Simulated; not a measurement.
## Geometry relaxation of AlAs (part 1 of 2)

System: AlAs (P6₃/mmc, 4 atoms in the cell).
Method: DFT, PBE, PAW with the program's default frozen-core files, scalar-relativistic, no spin polarisation.

The structure was built on a prototype by a generator; it need not be a known phase. Its volume is 0.86 times that of the source entry. It belongs to a series of runs on one base structure; here: NiAs relaxed under pressure, PAW files. Figures and captions count atoms from 1; the log counts them from 0 in places.

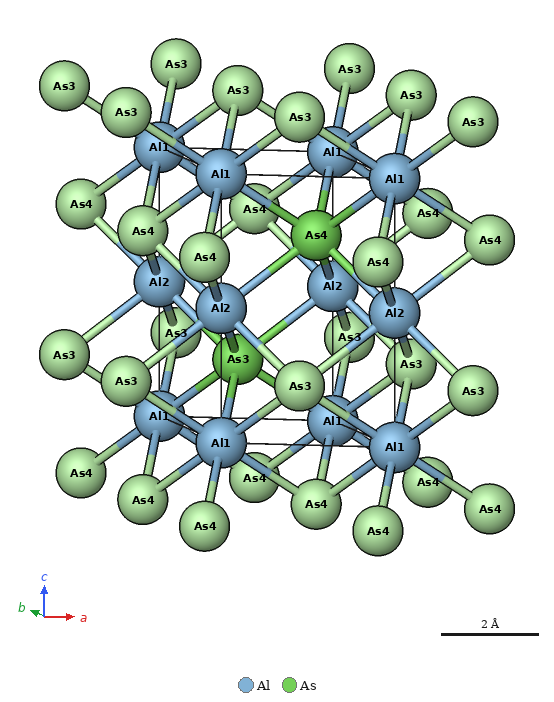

Fig. 1: The input geometry (ball-and-stick view of the cell of the calculation, seen slightly off an axis; neighbours outside the cell are drawn fainter; atoms are numbered from 1 in the order of the input). Near neighbours in the crystal (not all of them lie inside the picture): Al has 6 As at 2.52 Å; As has 6 Al at 2.52 Å.

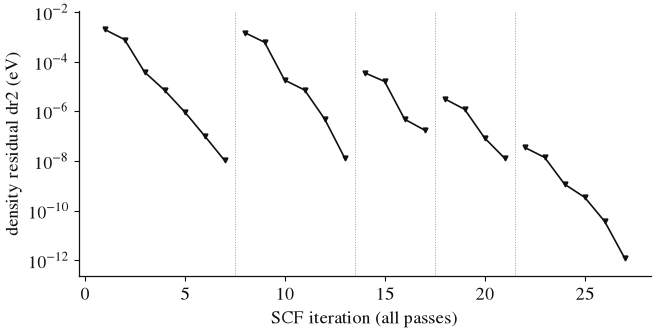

Fig. 2: Convergence of the self-consistent field: density residual dr2 against the SCF iteration. The dotted lines part the SCF passes of the relaxation: geometry steps, rejected trials and re-solves on a re-selected basis. The 5 passes take 4 to 7 iterations each, 27 in all.

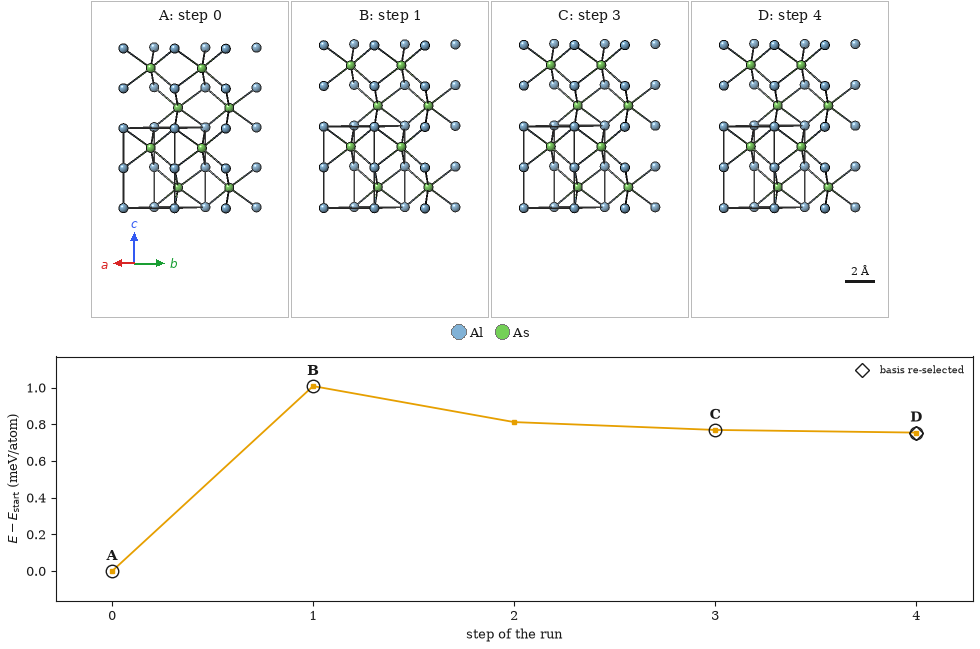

Fig. 3: Frames of the relaxation (ball-and-stick view of the cell of the calculation, repeated 1 × 2 × 2, seen at an oblique angle) above the curves, on which the letters mark them (the first geometry is step 0 here and step 1 in the log).

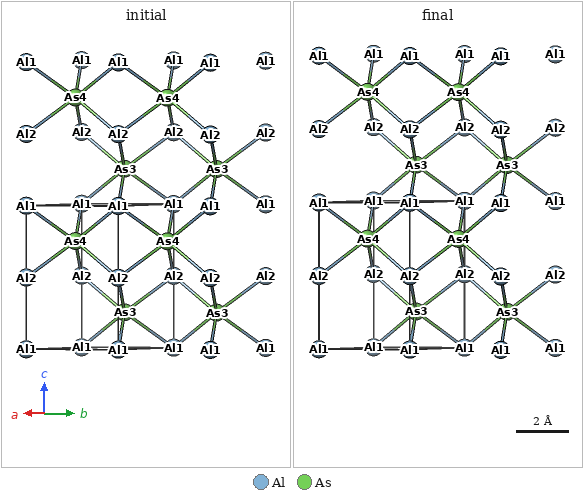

Fig. 4: Before (left) and after (right) the relaxation, at one scale (ball-and-stick view of the cell of the calculation, repeated 1 × 2 × 2, seen at an oblique angle). No atom moves by more than 0.005 Å relative to the cell. Cell: a = b 3.629 → 3.584 Å (−1.2 %), c 5.625 → 5.750 Å (+2.2 %). Volume −0.3 %. The space group stays P6_3/mmc (No. 194). Over 3 geometry steps the energy rises by 0.8 meV per atom. All forces vanish by symmetry, so only the cell relaxes. The pressure goes from 16.75 to 17.00 GPa. A last SCF at the same geometry on a re-selected plane-wave basis shifts the energy by next to nothing (0.0 meV per atom). (Atoms are counted from 1 in the order of the input.)

These pictures come from the run below.

Input:
```yaml
crystal:
  lattice:
    - [3.62903548, 0.0, 0.0]
    - [-1.81451774, 3.1428369169, 0.0]
    - [0.0, 0.0, 5.625004994]
  atoms:
    - { symbol: Al, position: [0.0, 0.0, 0.0] }
    - { symbol: Al, position: [0.0, 0.0, 0.5] }
    - { symbol: As, position: [0.3333333333, 0.6666666667, 0.25] }
    - { symbol: As, position: [0.6666666667, 0.3333333333, 0.75] }
kpoints:
  mp_grid: { grid: [11, 11, 6] }
scf:
  occupations: { method: fermi_dirac, width: 0.05 }
hamiltonian:
  xc: pbe
  pseudopotentials: { kind: paw }
output:
  forces: true
  stress: true
  eigenvalues: true
relax:
  f_tol: 0.005
  max_steps: 40
  cell: { p_target: 17.0, stress_tol: 0.03 }
```

Launched with:
```bash
dft run input.yaml --threads 1 --pin off --max-ram 3584MiB --backend cpu --events-out ev --progress --plain --runs-dir out
```

What the program printed:
```
Engine: dft, x86_64-unknown-linux-gnu
Pseudopotentials: kind: paw
Pseudopotential: Al, paw, valence charge 3, recommended cutoff 420 eV (normal), Al.paw
Pseudopotential: As, paw, valence charge 15, recommended cutoff 420 eV (normal), As.paw
Functional definition: PBE
  parameter kappa = 0.804
  parameter beta = 0.06672455060314922
  exchange = pbe_x(kappa = kappa, mu = beta*pi^2/3)
  correlation = pbe_c(beta = beta)
Crystal: 4 atoms, lattice volume = 64.156 Å³
Basis set: ecut = 420 eV, 1243 PW (Γ), exchange–correlation on 50×50×80 points (8 copies of the dense FFT grid, shifted against one another)
Bands: 22, of which v1, the nominal top of the filled ones, is band 18 counted from 1 (17 counted from 0)
Symmetry: 24 space group operations
Space group: P63/mmc (ITA 194), of the structure as read, at distance tolerance 4.0e-5 Å
k-points: 64 of 726
Non-local potential: Al, projectors of the file, l = 0: 2, l = 1: 2, l = 2: 1
Non-local potential: As, projectors of the file, l = 0: 2, l = 1: 2, l = 2: 3, l = 3: 1
PAW form: soft (Blöchl's): semilocal exchange-correlation on the pseudo side does not see the compensation charge
PAW one-centre angular grid: Al, 110 points (default); XC on 64 Gauss nodes
PAW one-centre angular grid: As, 590 points (default); XC on 64 Gauss nodes
Initial density: superposition of atomic densities (neutral atoms: chi_scale 0, normalization atom), corrected by the library's trained network
Initial wavefunctions: pseudopotential atomic-orbital guess
Functional: x = pbe(κ = 0.804, μ = 0.2195149727645171), c = pbe(β = 0.06672455060314922)
SCF iter   1: F=—  HF=-10787.780306 eV  |F-HF|=—  |Δ(HF+E_count)|=         —  Δρ=2.10e-3  dr2=2.01e-3  ethr=1.77e-3  ⟨swp⟩=6.0  Hψ=6706  notcnv=0
preconditioner: auto → Kerker (q_TF=auto, 2.478 Å⁻¹)  [metal: Δε(μ)=0.032 eV  Ē_g=9.079 eV  σ=0.050 eV  W_gap=0.16  n_scr=22 (ndim 8)  ℏωp=18.5 eV  f_vac=0.000  D(μ)=0.58/eV (n_scr^D=2)]
SCF iter   2: F=—  HF=-10787.779729 eV  |F-HF|=—  |Δ(HF+E_count)|=   5.77e-4  Δρ=1.24e-3  dr2=7.84e-4  ethr=5.59e-6  ⟨swp⟩=1.3  Hψ=1947  notcnv=0
SCF iter   3: F=—  HF=-10787.779818 eV  |F-HF|=—  |Δ(HF+E_count)|=   8.87e-5  Δρ=2.36e-4  dr2=3.85e-5  ethr=2.18e-6  ⟨swp⟩=2.1  Hψ=2483  notcnv=0
SCF iter   4: F=—  HF=-10787.779755 eV  |F-HF|=—  |Δ(HF+E_count)|=   6.32e-5  Δρ=1.09e-4  dr2=7.08e-6  ethr=1.07e-7  ⟨swp⟩=2.0  Hψ=2555  notcnv=0
SCF iter   5: F=—  HF=-10787.779760 eV  |F-HF|=—  |Δ(HF+E_count)|=   5.54e-6  Δρ=3.86e-5  dr2=9.63e-7  ethr=1.97e-8  ⟨swp⟩=2.0  Hψ=2560  notcnv=0
SCF iter   6: F=—  HF=-10787.779760 eV  |F-HF|=—  |Δ(HF+E_count)|=   5.35e-7  Δρ=1.28e-5  dr2=1.03e-7  ethr=2.67e-9  ⟨swp⟩=2.0  Hψ=2555  notcnv=0
SCF iter   7: F=-10787.779760 eV  HF=-10787.779760 eV  |F-HF|=1.55e-8  |Δ(HF+E_count)|=   1.79e-8  Δρ=3.99e-6  dr2=1.05e-8  ethr=2.78e-10  ⟨swp⟩=4.1  Hψ=4609  notcnv=0
SCF 1 converged in 7 iterations: F = -10787.779760 eV  dr2 = 1.05e-8
  greatest PAW one-centre occupation: 0.999 electrons in one spin orbital (limit 2), on the As atom at site 3 (counted from 0), in its partial waves of l = 2
relax step   1: F+E_penalty+E_count = -10787.77975965 eV  Δ(F+E_penalty+E_count) = +0.000e0 eV  max|allowed force component| = 1.735e-18 eV/Å  Δτ_max = 0.0000 Å  P = +16.747 GPa  Ω = 64.156 Å³  (7 SCF iters, dr2 threshold 1.00e-7 eV, accepted)
Crystal: 4 atoms, lattice volume = 63.970 Å³
Basis set: ecut = 420 eV, 1237 PW (Γ), exchange–correlation on 50×50×80 points (8 copies of the dense FFT grid, shifted against one another)
Initial density: handed on by an earlier stage of this run
Initial wavefunctions: those handed on with the density
iter 1 solved again at ethr=4.19e-6 eV; its pass at ethr=3.10e-3 eV (dr2=1.51e-3 eV) is discarded
SCF iter   1: F=—  HF=-10787.775876 eV  |F-HF|=—  |Δ(HF+E_count)|=         —  Δρ=1.62e-3  dr2=1.50e-3  ethr=4.19e-6  ⟨swp⟩=1.5  Hψ=7842  notcnv=0
preconditioner: auto → Kerker (q_TF=auto, 2.479 Å⁻¹)  [metal: Δε(μ)=0.068 eV  Ē_g=9.094 eV  σ=0.050 eV  W_gap=0.33  n_scr=22 (ndim 8)  ℏωp=18.6 eV  f_vac=0.000  D(μ)=0.65/eV (n_scr^D=2)]
SCF iter   2: F=—  HF=-10787.775758 eV  |F-HF|=—  |Δ(HF+E_count)|=   1.18e-4  Δρ=1.01e-3  dr2=6.09e-4  ethr=4.16e-6  ⟨swp⟩=1.0  Hψ=1408  notcnv=0
SCF iter   3: F=—  HF=-10787.775701 eV  |F-HF|=—  |Δ(HF+E_count)|=   5.71e-5  Δρ=1.44e-4  dr2=1.82e-5  ethr=1.69e-6  ⟨swp⟩=2.5  Hψ=2156  notcnv=0
SCF iter   4: F=—  HF=-10787.775724 eV  |F-HF|=—  |Δ(HF+E_count)|=   2.31e-5  Δρ=9.15e-5  dr2=7.23e-6  ethr=5.05e-8  ⟨swp⟩=2.0  Hψ=2549  notcnv=0
SCF iter   5: F=—  HF=-10787.775724 eV  |F-HF|=—  |Δ(HF+E_count)|=   4.26e-7  Δρ=2.41e-5  dr2=4.95e-7  ethr=2.01e-8  ⟨swp⟩=2.4  Hψ=1808  notcnv=0
SCF iter   6: F=-10787.775725 eV  HF=-10787.775725 eV  |F-HF|=1.20e-8  |Δ(HF+E_count)|=   2.14e-7  Δρ=4.80e-6  dr2=1.34e-8  ethr=1.11e-9  ⟨swp⟩=5.0  Hψ=5559  notcnv=0
SCF 2 converged in 6 iterations: F = -10787.775725 eV  dr2 = 1.34e-8
relax step   2: F+E_penalty+E_count = -10787.77572455 eV  Δ(F+E_penalty+E_count) = +4.035e-3 eV  max|allowed force component| = 1.850e-17 eV/Å  Δτ_max = 0.0000 Å  P = +17.036 GPa  Ω = 63.970 Å³  energy of the carried Pulay correction = +4.357e-5 eV  (6 SCF iters, dr2 threshold 4.00e-7 eV, accepted)
Crystal: 4 atoms, lattice volume = 63.976 Å³
iter 1 solved again at ethr=1.02e-7 eV; its pass at ethr=3.10e-3 eV (dr2=3.69e-5 eV) is discarded
SCF iter   1: F=—  HF=-10787.776481 eV  |F-HF|=—  |Δ(HF+E_count)|=         —  Δρ=2.42e-4  dr2=3.59e-5  ethr=1.02e-7  ⟨swp⟩=2.0  Hψ=7588  notcnv=0
preconditioner: auto → Kerker (q_TF=auto, 2.479 Å⁻¹)  [metal: Δε(μ)=0.075 eV  Ē_g=9.089 eV  σ=0.050 eV  W_gap=0.35  n_scr=22 (ndim 8)  ℏωp=18.6 eV  f_vac=0.000  D(μ)=0.59/eV (n_scr^D=2)]
SCF iter   2: F=—  HF=-10787.776512 eV  |F-HF|=—  |Δ(HF+E_count)|=   3.11e-5  Δρ=1.56e-4  dr2=1.60e-5  ethr=9.97e-8  ⟨swp⟩=1.0  Hψ=1408  notcnv=0
SCF iter   3: F=—  HF=-10787.776510 eV  |F-HF|=—  |Δ(HF+E_count)|=   1.74e-6  Δρ=2.38e-5  dr2=4.80e-7  ethr=4.44e-8  ⟨swp⟩=2.5  Hψ=1812  notcnv=0
SCF iter   4: F=-10787.776510 eV  HF=-10787.776510 eV  |F-HF|=2.54e-8  |Δ(HF+E_count)|=   7.51e-8  Δρ=1.43e-5  dr2=1.74e-7  ethr=8.15e-10  ⟨swp⟩=5.1  Hψ=6243  notcnv=0
SCF 3 converged in 4 iterations: F = -10787.776510 eV  dr2 = 1.74e-7
relax step   3: F+E_penalty+E_count = -10787.77650996 eV  Δ(F+E_penalty+E_count) = -7.854e-4 eV  max|allowed force component| = 3.238e-17 eV/Å  Δτ_max = 0.0000 Å  P = +16.992 GPa  Ω = 63.976 Å³  energy of the carried Pulay correction = +4.128e-5 eV  (4 SCF iters, dr2 threshold 2.93e-7 eV, accepted)
Crystal: 4 atoms, lattice volume = 63.977 Å³
iter 1 solved again at ethr=9.06e-9 eV; its pass at ethr=3.10e-3 eV (dr2=3.26e-6 eV) is discarded
```

Timing: the run behind this (4 atoms in its input) took 17 s of wall time on one thread of AMD EPYC 7B13 (Zen 3), with a peak memory of 0.43 GiB. The host was shared with other jobs. The program was a development build.
